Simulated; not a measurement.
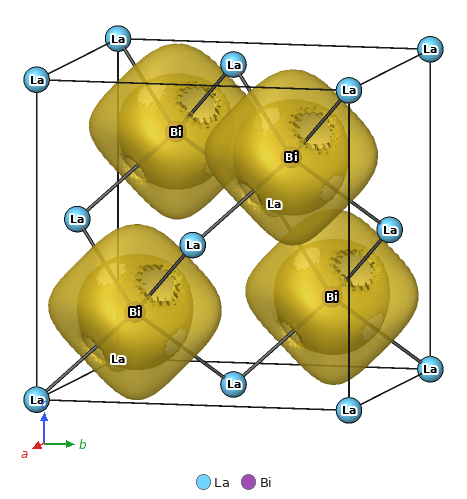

Figure 1: LaBi. Isosurface of the electron localisation function at 0.55 (yellow), seen slightly off an axis. Core shells and regions of very low density are left out. Sticks mark near contacts.

Space group F-43m; a generated structure, not necessarily the stable one.

All numbers below come from DFT, PBE, PAW with the program's default frozen-core files, scalar-relativistic.

> Identify the bonds, lone pairs and shells in this picture.

At this value the surface marks out four regions wrapped around Bi (the valence shell of each), counted in one cell of 8 atoms. Regions shared between cells count once.

Values along the shortest contacts:
La–Bi (3.21 Å): the ELF peaks at about 0.55 in the valence shell of Bi, 1.4 Å from its nucleus, and drops to about 0.25 between the two atoms (no shared electron pair shows on this line).

Cost: the run behind this (2 atoms in its input) took 73 s of wall time on one thread (processor not recorded). The command was `dft run input.yaml --threads 1 --pin off --max-ram 2048MiB --backend cpu --events-out ev --progress --plain --runs-dir out`. The program was a development build.
